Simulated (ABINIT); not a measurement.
Run report: B, optical-spectrum calculation (part 1 of 2)

- system: B (1 atom in the cell)
- method: Kohn-Sham DFT of a periodic cell, LDA, PseudoDojo NC SR LDA v0.4.1 standard, no spin polarisation (ABINIT 10.8.3)

The structure was built on a prototype by a generator; it need not be a known phase.

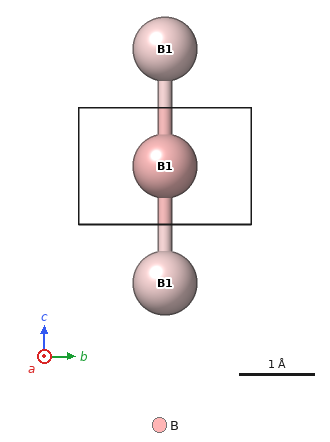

The input geometry (ball-and-stick view of the cell of the calculation, along the a axis; neighbours outside the cell are drawn fainter; atoms are numbered from 1 in the order of the input). An atom can appear more than once, as a periodic image.

### The input
```
# Datasets
ndtset 3

# Pseudopotentials
pp_dirpath "./"
pseudos "B.upf"

# Structure
acell 3*1.0
rprim
     4.3782026744     0.0000000000     0.0000000000
     0.0000000000     4.3782026744     0.0000000000
     0.0000000000     0.0000000000     2.9681822415
ntypat 1
znucl 5
natom 1
typat 1
chkprim 0
chksymtnons 0
tolsym 1.0e-6
xred
            1/2            1/2            1/2

# Plane-wave basis
ecut 38.0
ecutsm 0.5

# k points
ngkpt 12 12 18
nshiftk 1
shiftk 0.5 0.5 0.5
istwfk *1

# Exchange and correlation
ixc 7

# Bands and occupations
occopt 3
tsmear 0.00183747

# SCF cycle
nstep 80

# Output
iomode 3
prteig 0
prtebands 0

# Dataset 1: ground state
nband1 6
tolvrs1 1.0e-12
prtden1 1
prtwf1 0
kptopt1 1

# Dataset 2: empty bands at fixed density
iscf2 -3
getden2 1
nband2 14
nbdbuf2 4
tolwfr2 1.0e-12
nstep2 120
prtden2 0
kptopt2 1

# Dataset 3: wave functions and velocity matrix elements in the full zone
optdriver3 8
wfk_task3 "wfk_optics_fullbz"
getwfk3 2
nband3 10
kptopt3 1
prtevk3 1
inclvkb3 2
```

### File optic.abi
```
&FILES
 ddkfile_1 = 'runo_DS3_1_EVK.nc',
 ddkfile_2 = 'runo_DS3_2_EVK.nc',
 ddkfile_3 = 'runo_DS3_3_EVK.nc',
 wfkfile = 'runo_DS3_WFK.nc'
/
&PARAMETERS
 broadening = 0.007350,
 domega = 0.002,
 maxomega = 0.8,
 scissor = 0.000000,
 tolerance = 0.002
/
&COMPUTATIONS
 num_lin_comp = 2,
 lin_comp = 11,33,
 num_nonlin_comp = 0
/
```

Machine: 1 thread of Arm Neoverse V1, 24 GiB of memory available, shared host.

Run as:
```bash
abinit run.abi > log 2>&1
optic optic.abi > optic.log 2>&1
```

### Output
```
.Version 10.8.3 of ABINIT
 DATASET    1 : space group P4/m m m (#123); Bravais tP (primitive tetrag.)
================================================================================
 Values of the parameters that define the memory need for DATASET  1.
     intxc =       0    ionmov =       0      iscf =       7    lmnmax =       4
     lnmax =       4     mgfft =      27  mpssoang =       2    mqgrid =    3001
     natom =       1  nloc_mem =       1    nspden =       1   nspinor =       1
    nsppol =       1      nsym =      16    n1xccc =    2501    ntypat =       1
    occopt =       3   xclevel =       1
       mpw =         650          nfft =       13122          nkpt =         189
================================================================================
================================================================================

 DATASET    2 : space group P4/m m m (#123); Bravais tP (primitive tetrag.)
================================================================================
 Values of the parameters that define the memory need for DATASET  2.
     intxc =       0    ionmov =       0      iscf =      -3    lmnmax =       4
     lnmax =       4     mgfft =      27  mpssoang =       2    mqgrid =    3001
     natom =       1  nloc_mem =       1    nspden =       1   nspinor =       1
    nsppol =       1      nsym =      16    n1xccc =    2501    ntypat =       1
    occopt =       3   xclevel =       1
       mpw =         650          nfft =       13122          nkpt =         189
================================================================================
================================================================================

 DATASET    3 : space group P4/m m m (#123); Bravais tP (primitive tetrag.)
================================================================================
 Values of the parameters that define the memory need for DATASET  3.
     intxc =       0    ionmov =       0      iscf =       7    lmnmax =       4
     lnmax =       4     mgfft =      27  mpssoang =       2    mqgrid =    3001
     natom =       1  nloc_mem =       1    nspden =       1   nspinor =       1
    nsppol =       1      nsym =      16    n1xccc =    2501    ntypat =       1
    occopt =       3   xclevel =       1
       mpw =         650          nfft =       13122          nkpt =         189
================================================================================
================================================================================

--------------------------------------------------------------------------------
------------- Echo of variables that govern the present computation ------------
--------------------------------------------------------------------------------
 -outvars: echo values of preprocessed input variables --------
            acell      1.0000000000E+00  1.0000000000E+00  1.0000000000E+00 Bohr
              amu      1.08110000E+01
          chkprim           0
      chksymtnons           0
             ecut      3.80000000E+01 Hartree
           ecutsm      5.00000000E-01 Hartree
           getden1          0
           getden2          1
           getden3          0
           getwfk1          0
           getwfk2          0
           getwfk3          2
             iscf1          7
             iscf2         -3
             iscf3          7
              ixc           7
           jdtset        1    2    3
                       outvar_i_n : Printing only first  50 k-points.
         kptrlatt       12    0    0      0   12    0      0    0   18
          kptrlen      5.25384321E+01
            natom           1
            nband1          6
            nband2         14
            nband3         10
           nbdbuf1          0
           nbdbuf2          4
           nbdbuf3          0
           ndtset           3
            ngfft          27      27      18
             nkpt         189
            nstep1         80
            nstep2        120
            nstep3         80
             nsym          16
           ntypat           1
                       prtocc : prtvol=0, do not print more k-points.
                       prtocc : prtvol=0, do not print more k-points.
                       prtocc : prtvol=0, do not print more k-points.
           occopt           3
        optdriver1          0
        optdriver2          0
        optdriver3          8
           prtden1          1
           prtden2          0
           prtden3          1
        prtebands           0
           prteig           0
           prtevk1          0
           prtevk2          0
           prtevk3          1
            prtwf1          0
            prtwf2          1
            prtwf3          1
            rprim      4.3782026744E+00  0.0000000000E+00  0.0000000000E+00
                       0.0000000000E+00  4.3782026744E+00  0.0000000000E+00
                       0.0000000000E+00  0.0000000000E+00  2.9681822415E+00
           shiftk      5.00000000E-01  5.00000000E-01  5.00000000E-01
          spgroup         123
           tolsym      1.00000000E-06
           tolvrs1     1.00000000E-12
           tolvrs2     0.00000000E+00
           tolvrs3     0.00000000E+00
           tolwfr1     0.00000000E+00
           tolwfr2     1.00000000E-12
           tolwfr3     0.00000000E+00
           tsmear      1.83747000E-03 Hartree
            typat      1
         wfk_task1          0
         wfk_task2          0
         wfk_task3          7
                       outvars : Printing only first  50 k-points.
           xangst      1.1584225392E+00  1.1584225392E+00  7.8534719947E-01
            xcart      2.1891013372E+00  2.1891013372E+00  1.4840911207E+00
             xred      5.0000000000E-01  5.0000000000E-01  5.0000000000E-01
            znucl        5.00000

================================================================================

 chkinp: Checking input parameters for consistency, jdtset=   1.

 chkinp: Checking input parameters for consistency, jdtset=   2.

 chkinp: Checking input parameters for consistency, jdtset=   3.

================================================================================
== DATASET  1 ==================================================================

--- !DatasetInfo
iteration_state: {dtset: 1, }
dimensions: {natom: 1, nkpt: 189, mband: 6, nsppol: 1, nspinor: 1, nspden: 1, mpw: 650, }
cutoff_energies: {ecut:  38.0, pawecutdg:  -1.0, }
electrons: {nelect:   3.00000000E+00, charge:   0.00000000E+00, occopt:   3.00000000E+00, tsmear:   1.83747000E-03, }
meta: {optdriver: 0, ionmov: 0, optcell: 0, iscf: 7, paral_kgb: 0, }
...

 Exchange-correlation functional for the present dataset will be:
  LDA: Perdew-Wang 92 LSD fit to Ceperley-Alder data - ixc=7
  J.P.Perdew and Y.Wang, PRB 45, 13244 (1992)

 Real(R)+Recip(G) space primitive vectors, cartesian coordinates (Bohr,Bohr^-1):
 R(1)=  4.3782027  0.0000000  0.0000000  G(1)=  0.2284042  0.0000000  0.0000000
 R(2)=  0.0000000  4.3782027  0.0000000  G(2)=  0.0000000  0.2284042  0.0000000
 R(3)=  0.0000000  0.0000000  2.9681822  G(3)=  0.0000000  0.0000000  0.3369065
 Unit cell volume ucvol=  5.6896072E+01 bohr^3
 Angles (23,13,12)=  9.00000000E+01  9.00000000E+01  9.00000000E+01 degrees

 getcut: wavevector=  0.0000  0.0000  0.0000  ngfft=  27  27  18
         ecut(hartree)=     38.000   => boxcut(ratio)=   2.14003

--- Pseudopotential description ------------------------------------------------
- pspini: atom type   1  psp file is ./B.upf
   5.00000   3.00000  180309                  znucl, zion, pspdat
12 -1012 1 -1 1498                            pspcod,pspxc,lmax,lloc,mmax
     nproj     2     2

   9.58107468E+00                                ecore*ucvol(ha*bohr**3)
--------------------------------------------------------------------------------

================================================================================

--- !BeginCycle
iteration_state: {dtset: 1, }
solver: {iscf: 7, nstep: 80, nline: 4, wfoptalg: 0, }
tolerances: {tolvrs: 1.00E-12, }
...

     iter   Etot(hartree)      deltaE(h)  residm     vres2
 ETOT  1  -2.9079709453369    -2.908E+00 1.669E-01 2.647E+01
 ETOT  2  -2.9163494798328    -8.379E-03 2.590E-02 5.947E-02
 ETOT  3  -2.9163571042661    -7.624E-06 3.389E-03 3.233E-03
 ETOT  4  -2.9163573754693    -2.712E-07 3.017E-03 6.209E-06
 ETOT  5  -2.9163573758802    -4.109E-10 1.031E-03 3.475E-09
 ETOT  6  -2.9163573758805    -2.869E-13 4.173E-04 1.098E-11
 ETOT  7  -2.9163573758805    -1.110E-14 2.289E-04 7.306E-14

 At SCF step    7       vres2   =  7.31E-14 < tolvrs=  1.00E-12 =>converged.

 Cartesian components of stress tensor (hartree/bohr^3)
  sigma(1 1)=  1.47776436E-04  sigma(3 2)=  0.00000000E+00
  sigma(2 2)=  1.47776436E-04  sigma(3 1)=  0.00000000E+00
  sigma(3 3)= -1.81499547E-04  sigma(2 1)=  0.00000000E+00
```

Run time: the ABINIT run behind this took 38 s of wall time on one thread of Arm Neoverse V1. The machine was shared with other jobs, which can slow a run.
